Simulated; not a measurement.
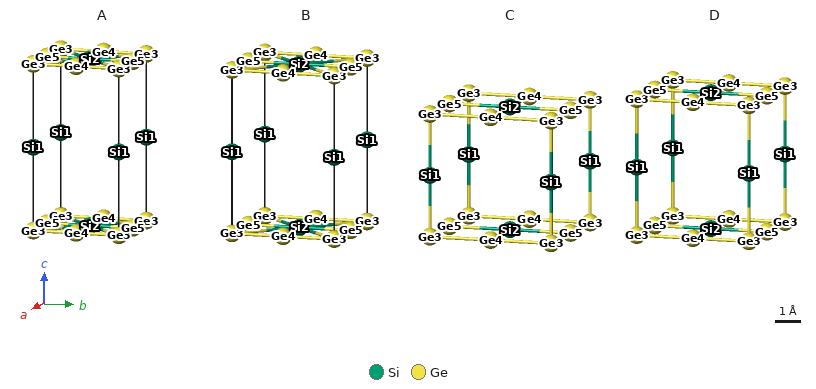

4 geometries from one relaxation of a crystal of Si₂Ge₃ (a generated structure, set up in P4/mmm) (coarse preliminary run), in shuffled order. Style: ball-and-stick. Shown: the cell of the calculation, slightly off an axis.

All numbers below come from DFT PBE, scalar-relativistic, plane waves, PAW. (plane-wave cutoff 420 eV; k-point mesh 6 × 6 × 4; occupations gaussian; smearing width 0.1 eV; no spin polarisation; cell and atoms relaxed; force threshold 0.04 eV/Å; at most 70 steps)

**Order the frames from highest to lowest energy.**

A, B, D, C. They are steps 0, 4, 8, 16, at +38.231 eV per cell of the calculation, +7.517 eV per cell of the calculation, +2.623 eV per cell of the calculation relative to the last. After 14 accepted moves (16 points after the start) the energy has fallen by 38.231 eV per cell of the calculation. All forces vanish by symmetry, so only the cell relaxes. Pressure: 176.98 GPa at the start and 0.23 GPa at the end. At 2 points the geometry stayed and the basis and grid were re-selected for the new cell (energy shift of 1.317 eV per cell of the calculation at most each time). No atom moves by more than 0.005 Å relative to the cell. The volume changes by +47.9 %, with a = b 3.595 → 5.096 Å (+41.8 %), c 6.772 → 4.985 Å (−26.4 %). Some distances before and after: Si2–Ge3 2.542 → 3.603 Å, Si1–Ge3 3.386 → 2.492 Å, Si2–Ge4 1.797 → 2.548 Å, Ge3–Ge4 1.797 → 2.548 Å. New near contacts form: Si1–Ge3 (3.39 → 2.49 Å). The space group stays P4/mmm (No. 123). The run took 93 s on 1 thread of Arm Neoverse V2 (shared host), peak memory 0.41 GiB.
